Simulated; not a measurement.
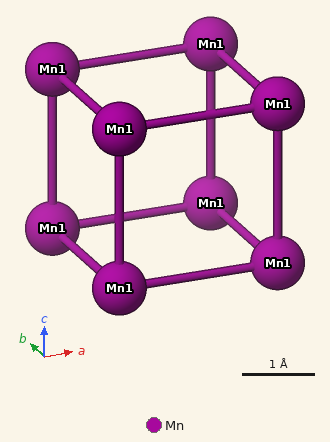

*The structure as given in the input (ball-and-stick view of the cell of the calculation, seen at an oblique angle; atoms are numbered from 1 in the order of the input).*

Run report: Mn, geometry relaxation (part 1 of 3)

Mn (Pm-3m, 1 atom in the cell), computed with DFT, PBE, PAW with the program's default frozen-core files, scalar-relativistic, spin-polarised.

The structure was built on a prototype by a generator; it need not be a known phase. It belongs to a series of runs on one base structure; here: cell and atoms relaxed from a first guess. Figures and captions count atoms from 1; the log counts them from 0 in places.

Output:
```
Engine: dft, aarch64-unknown-linux-gnu
Pseudopotentials: kind: paw
Pseudopotential: Mn, paw, valence charge 15, recommended cutoff 420 eV (normal), Mn.paw
Functional definition: PBE
  parameter kappa = 0.804
  parameter beta = 0.06672455060314922
  exchange = pbe_x(kappa = kappa, mu = beta*pi^2/3)
  correlation = pbe_c(beta = beta)
Crystal: 1 atoms, lattice volume = 13.617 Å³
Basis set: ecut = 420 eV, 251 PW (Γ), exchange–correlation on 32×32×32 points (8 copies of the dense FFT grid, shifted against one another)
Bands: 14, of which v1, the nominal top of the filled ones, is band 8 counted from 1 (7 counted from 0)
Symmetry: 48 space group operations
Space group: Pm-3m (ITA 221), of the structure as read, at distance tolerance 2.4e-5 Å
Magnetic group: BNS 221.92 (UNI 1594), of the structure as read, at distance tolerance 2.4e-5 Å
k-points: 120 of 2744
Non-local potential: Mn, projectors of the file, l = 0: 3, l = 1: 2, l = 2: 3, l = 3: 1
PAW form: soft (Blöchl's): semilocal exchange-correlation on the pseudo side does not see the compensation charge
PAW one-centre angular grid: Mn, 590 points (default); XC on 64 Gauss nodes
Initial density: superposition of atomic densities (chi_scale 0.1, normalization cell)
Starting moments: Σ|m| = 4 μB on 1 of 1 site
Initial wavefunctions: pseudopotential atomic-orbital guess
Functional: x = pbe(κ = 0.804, μ = 0.2195149727645171), c = pbe(β = 0.06672455060314922)
iter 1 solved again at ethr=1.17e-3 eV; its pass at ethr=3.10e-3 eV (dr2=1.75e-1 eV) is discarded
SCF iter   1: F=—  HF=-3896.368950 eV  |F-HF|=—  |Δ(HF+E_count)|=         —  Δρ=6.20e-2 (↑6.20e-2 ↓3.01e-2)  dr2=1.75e-1  dr2_m=2.48e-1  M=3.447 μB ∫|m|=3.463 μB  β_m=0.30  ethr=1.17e-3  ⟨swp⟩=1.0  Hψ=20305  notcnv=0
Mixer restart at iter 1: flushing history
preconditioner: auto → none  [metal: Δε(μ)=0.006 eV  Ē_g=12.983 eV  σ=0.050 eV  W_gap=0.03  n_scr=6 (ndim 8)  ℏωp=26.6 eV  f_vac=0.000  D(μ)=1.84/eV (n_scr^D=26)  sad-step TF]
SCF iter   2: F=—  HF=-3899.744086 eV  |F-HF|=—  |Δ(HF+E_count)|=         —  Δρ=3.80e-1 (↑3.80e-1 ↓2.61e-1)  dr2=1.80e0  dr2_m=1.26e1  M=0.557 μB ∫|m|=0.560 μB  β_m=1.00  ethr=1.17e-3  ⟨swp⟩=2.0  Hψ=4835  notcnv=0
Mixer restart at iter 2: flushing history
SCF iter   3: F=—  HF=-3904.639182 eV  |F-HF|=—  |Δ(HF+E_count)|=    4.90e0  Δρ=5.59e-1 (↑5.59e-1 ↓1.33e-1)  dr2=2.09e1  dr2_m=1.37e1  M=3.409 μB ∫|m|=3.429 μB  β_m=0.30  ethr=3.33e-4  ⟨swp⟩=4.9  Hψ=12018  notcnv=0  defer=29
SCF iter   4: F=—  HF=-3898.030675 eV  |F-HF|=—  |Δ(HF+E_count)|=    6.61e0  Δρ=1.02e-1 (↑1.02e-1 ↓3.12e-2)  dr2=5.10e-1  dr2_m=5.05e-1  M=0.807 μB ∫|m|=0.828 μB  β_m=0.28  ethr=3.33e-4  ⟨swp⟩=4.0  Hψ=11438  notcnv=0  defer=290
SCF iter   5: F=—  HF=-3897.748386 eV  |F-HF|=—  |Δ(HF+E_count)|=   2.82e-1  Δρ=2.30e-2 (↑2.30e-2 ↓1.22e-2)  dr2=2.51e-2  dr2_m=3.55e-2  M=1.405 μB ∫|m|=1.429 μB  β_m=0.60  ethr=3.33e-4  ⟨swp⟩=3.1  Hψ=8934  notcnv=0  defer=231
SCF iter   6: F=—  HF=-3897.802991 eV  |F-HF|=—  |Δ(HF+E_count)|=   5.46e-2  Δρ=2.76e-2 (↑2.76e-2 ↓4.62e-3)  dr2=9.21e-2  dr2_m=1.99e-2  M=1.458 μB ∫|m|=1.490 μB  β_m=0.58  ethr=1.67e-4  ⟨swp⟩=3.2  Hψ=7303  notcnv=0  defer=214
SCF iter   7: F=—  HF=-3897.793926 eV  |F-HF|=—  |Δ(HF+E_count)|=   9.06e-3  Δρ=2.38e-3 (↑2.38e-3 ↓1.17e-3)  dr2=5.31e-4  dr2_m=2.92e-4  M=1.429 μB ∫|m|=1.465 μB  β_m=0.53  ethr=1.67e-4  ⟨swp⟩=3.1  Hψ=6543  notcnv=0  defer=214
SCF iter   8: F=—  HF=-3897.792518 eV  |F-HF|=—  |Δ(HF+E_count)|=   1.41e-3  Δρ=2.83e-3 (↑2.83e-3 ↓1.29e-3)  dr2=2.14e-4  dr2_m=5.25e-4  M=1.427 μB ∫|m|=1.462 μB  β_m=0.76  ethr=3.54e-6  ⟨swp⟩=2.4  Hψ=6234  notcnv=0  defer=210
SCF iter   9: F=—  HF=-3897.792865 eV  |F-HF|=—  |Δ(HF+E_count)|=   3.47e-4  Δρ=7.44e-4 (↑7.03e-4 ↓7.44e-4)  dr2=1.12e-6  dr2_m=6.51e-5  M=1.425 μB ∫|m|=1.460 μB  β_m=0.88  ethr=1.43e-6  ⟨swp⟩=2.3  Hψ=5542  notcnv=0  defer=211
SCF iter  10: F=—  HF=-3897.792852 eV  |F-HF|=—  |Δ(HF+E_count)|=   1.24e-5  Δρ=6.44e-4 (↑6.44e-4 ↓5.93e-4)  dr2=2.88e-7  dr2_m=4.77e-5  M=1.425 μB ∫|m|=1.461 μB  β_m=0.94  ethr=7.47e-9  ⟨swp⟩=2.2  Hψ=5061  notcnv=0  defer=212
SCF iter  11: F=—  HF=-3897.792850 eV  |F-HF|=—  |Δ(HF+E_count)|=   1.87e-6  Δρ=4.99e-4 (↑4.99e-4 ↓4.20e-4)  dr2=7.88e-7  dr2_m=2.62e-5  M=1.426 μB ∫|m|=1.461 μB  β_m=0.64  ethr=1.92e-9  ⟨swp⟩=2.3  Hψ=4358  notcnv=0  defer=212
SCF iter  12: F=—  HF=-3897.792848 eV  |F-HF|=—  |Δ(HF+E_count)|=   2.69e-6  Δρ=2.39e-4 (↑2.39e-4 ↓2.30e-4)  dr2=1.20e-8  dr2_m=6.87e-6  M=1.426 μB ∫|m|=1.461 μB  β_m=0.82  ethr=1.92e-9  ⟨swp⟩=2.4  Hψ=4865  notcnv=0  defer=213
SCF iter  13: F=—  HF=-3897.792847 eV  |F-HF|=—  |Δ(HF+E_count)|=   6.33e-7  Δρ=6.86e-6 (↑4.40e-6 ↓6.86e-6)  dr2=9.50e-9  dr2_m=3.51e-10  M=1.427 μB ∫|m|=1.462 μB  β_m=0.91  ethr=7.99e-11  ⟨swp⟩=2.1  Hψ=5186  notcnv=0  defer=214
SCF iter  14: F=-3897.792847 eV  HF=-3897.792847 eV  |F-HF|=1.15e-10  |Δ(HF+E_count)|=   2.61e-9  Δρ=1.14e-6 (↑7.02e-7 ↓1.14e-6)  dr2=8.85e-12  dr2_m=1.00e-10  M=1.427 μB ∫|m|=1.462 μB  ethr=6.33e-11  ⟨swp⟩=4.7  Hψ=14193  notcnv=0
SCF 1 converged in 14 iterations: F = -3897.792847 eV  dr2 = 8.85e-12
  greatest PAW one-centre occupation: 1.000 electrons in one spin orbital (limit 2), on the Mn atom at site 0 (counted from 0), in its partial waves of l = 0
relax step   1: F+E_penalty+E_count = -3897.79284702 eV  Δ(F+E_penalty+E_count) = +0.000e0 eV  max|allowed force component| = 0.000e0 eV/Å  Δτ_max = 0.0000 Å  P = -12.524 GPa  Ω = 13.617 Å³  (14 SCF iters, dr2 threshold 1.00e-7 eV, accepted)
Crystal: 1 atoms, lattice volume = 12.910 Å³
Initial density: handed on by an earlier stage of this run
Starting moments: Σ|m| = 4 μB on 1 of 1 site; this step starts from the density that it was given
Initial wavefunctions: those handed on with the density
iter 1 solved again at ethr=1.33e-4 eV; its pass at ethr=3.10e-3 eV (dr2=2.00e-2 eV) is discarded
SCF iter   1: F=—  HF=-3897.842097 eV  |F-HF|=—  |Δ(HF+E_count)|=         —  Δρ=4.08e-2 (↑4.08e-2 ↓2.78e-2)  dr2=2.01e-2  dr2_m=1.37e-1  M=1.190 μB ∫|m|=1.217 μB  β_m=0.30  ethr=1.33e-4  ⟨swp⟩=1.0  Hψ=21578  notcnv=0
preconditioner: auto → none  [metal: Δε(μ)=0.008 eV  Ē_g=13.251 eV  σ=0.050 eV  W_gap=0.04  n_scr=6 (ndim 8)  ℏωp=27.3 eV  f_vac=0.000  D(μ)=2.61/eV (n_scr^D=56)]
SCF iter   2: F=—  HF=-3897.832524 eV  |F-HF|=—  |Δ(HF+E_count)|=   9.57e-3  Δρ=2.22e-2 (↑2.02e-2 ↓2.22e-2)  dr2=7.50e-4  dr2_m=5.27e-2  M=1.210 μB ∫|m|=1.237 μB  β_m=0.47  ethr=1.33e-4  ⟨swp⟩=2.4  Hψ=5654  notcnv=0
SCF iter   3: F=—  HF=-3897.894410 eV  |F-HF|=—  |Δ(HF+E_count)|=         —  Δρ=5.88e-2 (↑5.88e-2 ↓4.23e-2)  dr2=2.76e-2  dr2_m=3.00e-1  M=0.802 μB ∫|m|=0.832 μB  β_m=0.47  ethr=5.00e-6  ⟨swp⟩=2.4  Hψ=6853  notcnv=0
Mixer restart at iter 3: flushing history
SCF iter   4: F=—  HF=-3897.866566 eV  |F-HF|=—  |Δ(HF+E_count)|=   2.78e-2  Δρ=3.26e-2 (↑2.09e-2 ↓3.26e-2)  dr2=1.50e-2  dr2_m=8.38e-2  M=0.798 μB ∫|m|=0.828 μB  β_m=0.66  ethr=5.00e-6  ⟨swp⟩=2.7  Hψ=7744  notcnv=0  defer=38
SCF iter   5: F=—  HF=-3897.928240 eV  |F-HF|=—  |Δ(HF+E_count)|=   6.17e-2  Δρ=4.79e-2 (↑4.79e-2 ↓9.44e-3)  dr2=1.79e-1  dr2_m=7.96e-2  M=0.611 μB ∫|m|=0.638 μB  β_m=0.21  ethr=5.00e-6  ⟨swp⟩=3.5  Hψ=9657  notcnv=0  defer=118  recentre
SCF iter   6: F=—  HF=-3897.863916 eV  |F-HF|=—  |Δ(HF+E_count)|=   6.43e-2  Δρ=2.29e-2 (↑1.67e-2 ↓2.29e-2)  dr2=4.26e-3  dr2_m=4.61e-2  M=0.702 μB ∫|m|=0.731 μB  β_m=0.25  ethr=5.00e-6  ⟨swp⟩=3.3  Hψ=9286  notcnv=0  defer=170
SCF iter   7: F=—  HF=-3897.861307 eV  |F-HF|=—  |Δ(HF+E_count)|=   2.61e-3  Δρ=1.30e-2 (↑1.30e-2 ↓1.16e-2)  dr2=1.71e-4  dr2_m=1.79e-2  M=0.650 μB ∫|m|=0.678 μB  β_m=0.69  ethr=5.00e-6  ⟨swp⟩=2.0  Hψ=7111  notcnv=0  defer=177
SCF iter   8: F=—  HF=-3897.860395 eV  |F-HF|=—  |Δ(HF+E_count)|=   9.13e-4  Δρ=4.85e-3 (↑4.85e-3 ↓4.37e-3)  dr2=3.18e-5  dr2_m=2.50e-3  M=0.583 μB ∫|m|=0.606 μB  β_m=0.68  ethr=1.14e-6  ⟨swp⟩=2.1  Hψ=6572  notcnv=0  defer=178
SCF iter   9: F=—  HF=-3897.860194 eV  |F-HF|=—  |Δ(HF+E_count)|=   2.01e-4  Δρ=2.22e-4 (↑1.39e-4 ↓2.22e-4)  dr2=1.53e-6  dr2_m=3.55e-6  M=0.596 μB ∫|m|=0.619 μB  β_m=0.83  ethr=2.12e-7  ⟨swp⟩=2.1  Hψ=4716  notcnv=0  defer=178
SCF iter  10: F=—  HF=-3897.860194 eV  |F-HF|=—  |Δ(HF+E_count)|=   2.33e-7  Δρ=3.41e-5 (↑3.25e-5 ↓3.41e-5)  dr2=3.09e-9  dr2_m=1.29e-7  M=0.596 μB ∫|m|=0.619 μB  β_m=0.91  ethr=1.02e-8  ⟨swp⟩=1.6  Hψ=3719  notcnv=0  defer=178
iter 11 did not close the SCF: its close was put off for a magnetic moment that had not settled (scf_convergence_deferred on its scf_iter line)
SCF iter  11: F=-3897.860194 eV  HF=-3897.860194 eV  |F-HF|=4.13e-10  |Δ(HF+E_count)|=   7.37e-8  Δρ=9.25e-6 (↑9.25e-6 ↓5.66e-6)  dr2=3.04e-9  dr2_m=5.47e-9  M=0.596 μB ∫|m|=0.619 μB  β_m=0.92  ethr=2.06e-11  ⟨swp⟩=4.6  Hψ=15135  notcnv=0
SCF iter  12: F=-3897.860194 eV  HF=-3897.860194 eV  |F-HF|=7.38e-10  |Δ(HF+E_count)|=   5.43e-9  Δρ=2.26e-6 (↑1.10e-6 ↓2.26e-6)  dr2=1.03e-9  dr2_m=8.90e-11  M=0.597 μB ∫|m|=0.620 μB  ethr=2.02e-11  ⟨swp⟩=4.5  Hψ=14639  notcnv=0
SCF 2 converged in 12 iterations: F = -3897.860194 eV  dr2 = 1.03e-9
relax step   2: F+E_penalty+E_count = -3897.86019383 eV  Δ(F+E_penalty+E_count) = -6.735e-2 eV  max|allowed force component| = 0.000e0 eV/Å  Δτ_max = 0.0000 Å  P = -12.671 GPa  Ω = 12.910 Å³  energy of the carried Pulay correction = +1.843e-4 eV  (12 SCF iters, dr2 threshold 1.00e-7 eV, accepted)
Crystal: 1 atoms, lattice volume = 11.082 Å³
Basis set: ecut = 420 eV, 203 PW (Γ), exchange–correlation on 32×32×32 points (8 copies of the dense FFT grid, shifted against one another)
iter 1 solved again at ethr=5.67e-4 eV; its pass at ethr=3.10e-3 eV (dr2=8.50e-2 eV) is discarded
SCF iter   1: F=—  HF=-3897.733794 eV  |F-HF|=—  |Δ(HF+E_count)|=         —  Δρ=5.47e-2 (↑5.47e-2 ↓3.11e-2)  dr2=8.54e-2  dr2_m=1.73e-1  M=0.576 μB ∫|m|=0.582 μB  β_m=0.30  ethr=5.67e-4  ⟨swp⟩=1.0  Hψ=22409  notcnv=0
preconditioner: auto → none  [metal: Δε(μ)=0.014 eV  Ē_g=14.809 eV  σ=0.050 eV  W_gap=0.07  n_scr=6 (ndim 8)  ℏωp=29.5 eV  f_vac=0.000  D(μ)=0.95/eV (n_scr^D=6)]
SCF iter   2: F=—  HF=-3897.748320 eV  |F-HF|=—  |Δ(HF+E_count)|=   1.45e-2  Δρ=3.12e-2 (↑2.84e-2 ↓3.12e-2)  dr2=2.75e-3  dr2_m=8.87e-2  M=0.558 μB ∫|m|=0.567 μB  β_m=0.41  ethr=5.67e-4  ⟨swp⟩=2.5  Hψ=5735  notcnv=0
SCF iter   3: F=—  HF=-3897.811596 eV  |F-HF|=—  |Δ(HF+E_count)|=         —  Δρ=2.28e-2 (↑2.28e-2 ↓2.14e-2)  dr2=4.35e-4  dr2_m=4.94e-2  M=0.498 μB ∫|m|=0.508 μB  β_m=0.41  ethr=1.83e-5  ⟨swp⟩=2.2  Hψ=6880  notcnv=0  defer=54
Mixer restart at iter 3: flushing history
SCF iter   4: F=—  HF=-3897.833073 eV  |F-HF|=—  |Δ(HF+E_count)|=   2.15e-2  Δρ=1.81e-2 (↑1.51e-2 ↓1.81e-2)  dr2=1.35e-3  dr2_m=2.77e-2  M=0.464 μB ∫|m|=0.474 μB  β_m=0.60  ethr=2.90e-6  ⟨swp⟩=2.2  Hψ=5254  notcnv=0  defer=53
SCF iter   5: F=—  HF=-3897.863145 eV  |F-HF|=—  |Δ(HF+E_count)|=   3.01e-2  Δρ=1.85e-2 (↑1.85e-2 ↓4.13e-3)  dr2=2.49e-2  dr2_m=9.27e-3  M=0.355 μB ∫|m|=0.365 μB  β_m=0.54  ethr=2.90e-6  ⟨swp⟩=3.0  Hψ=7651  notcnv=0  defer=63
SCF iter   6: F=—  HF=-3897.851047 eV  |F-HF|=—  |Δ(HF+E_count)|=   1.21e-2  Δρ=5.06e-3 (↑5.06e-3 ↓5.03e-3)  dr2=4.30e-5  dr2_m=2.55e-3  M=0.282 μB ∫|m|=0.292 μB  β_m=0.25  ethr=2.90e-6  ⟨swp⟩=2.1  Hψ=7848  notcnv=0  defer=170
SCF iter   7: F=—  HF=-3897.850694 eV  |F-HF|=—  |Δ(HF+E_count)|=   3.53e-4  Δρ=3.72e-3 (↑3.72e-3 ↓2.29e-3)  dr2=4.30e-4  dr2_m=8.28e-4  M=0.222 μB ∫|m|=0.229 μB  β_m=0.68  ethr=2.87e-7  ⟨swp⟩=2.0  Hψ=6276  notcnv=0  defer=168
SCF iter   8: F=—  HF=-3897.852943 eV  |F-HF|=—  |Δ(HF+E_count)|=   2.25e-3  Δρ=2.21e-3 (↑1.61e-3 ↓2.21e-3)  dr2=3.69e-5  dr2_m=3.66e-4  M=0.200 μB ∫|m|=0.205 μB  β_m=0.74  ethr=2.87e-7  ⟨swp⟩=2.3  Hψ=6149  notcnv=0  defer=181
SCF iter   9: F=—  HF=-3897.852991 eV  |F-HF|=—  |Δ(HF+E_count)|=   4.78e-5  Δρ=1.39e-3 (↑1.25e-3 ↓1.39e-3)  dr2=1.92e-6  dr2_m=1.77e-4  M=0.237 μB ∫|m|=0.242 μB  β_m=0.87  ethr=2.46e-7  ⟨swp⟩=2.0  Hψ=4962  notcnv=0  defer=180
SCF iter  10: F=—  HF=-3897.852999 eV  |F-HF|=—  |Δ(HF+E_count)|=   8.54e-6  Δρ=5.29e-4 (↑5.29e-4 ↓4.67e-4)  dr2=3.65e-7  dr2_m=2.52e-5  M=0.263 μB ∫|m|=0.269 μB  β_m=0.93  ethr=1.28e-8  ⟨swp⟩=2.1  Hψ=5330  notcnv=0  defer=177
SCF iter  11: F=—  HF=-3897.852999 eV  |F-HF|=—  |Δ(HF+E_count)|=   4.90e-7  Δρ=6.42e-5 (↑6.42e-5 ↓4.86e-5)  dr2=2.28e-8  dr2_m=3.22e-7  M=0.273 μB ∫|m|=0.279 μB  β_m=0.97  ethr=2.43e-9  ⟨swp⟩=2.1  Hψ=5325  notcnv=0  defer=177
iter 12 did not close the SCF: its close was put off for a magnetic moment that had not settled (scf_convergence_deferred on its scf_iter line)
SCF iter  12: F=-3897.852999 eV  HF=-3897.852999 eV  |F-HF|=2.59e-10  |Δ(HF+E_count)|=   2.83e-8  Δρ=4.76e-6 (↑4.76e-6 ↓3.34e-6)  dr2=1.78e-10  dr2_m=1.65e-9  M=0.274 μB ∫|m|=0.281 μB  β_m=0.93  ethr=1.52e-10  ⟨swp⟩=5.0  Hψ=15720  notcnv=0
SCF iter  13: F=-3897.852999 eV  HF=-3897.852999 eV  |F-HF|=3.91e-11  |Δ(HF+E_count)|=   4.95e-9  Δρ=1.01e-6 (↑1.01e-6 ↓2.85e-7)  dr2=5.48e-11  dr2_m=3.67e-11  M=0.274 μB ∫|m|=0.280 μB  ethr=1.19e-12  ⟨swp⟩=3.9  Hψ=14603  notcnv=0
SCF 3 converged in 13 iterations: F = -3897.852999 eV  dr2 = 5.48e-11
```

Time and hardware: the run behind this took 23 s of wall time on one thread (processor not recorded). Command: `dft run input.yaml --threads 1 --pin off --max-ram 3072MiB --backend cpu --events-out ev --progress --plain --runs-dir out`. The program was a development build.
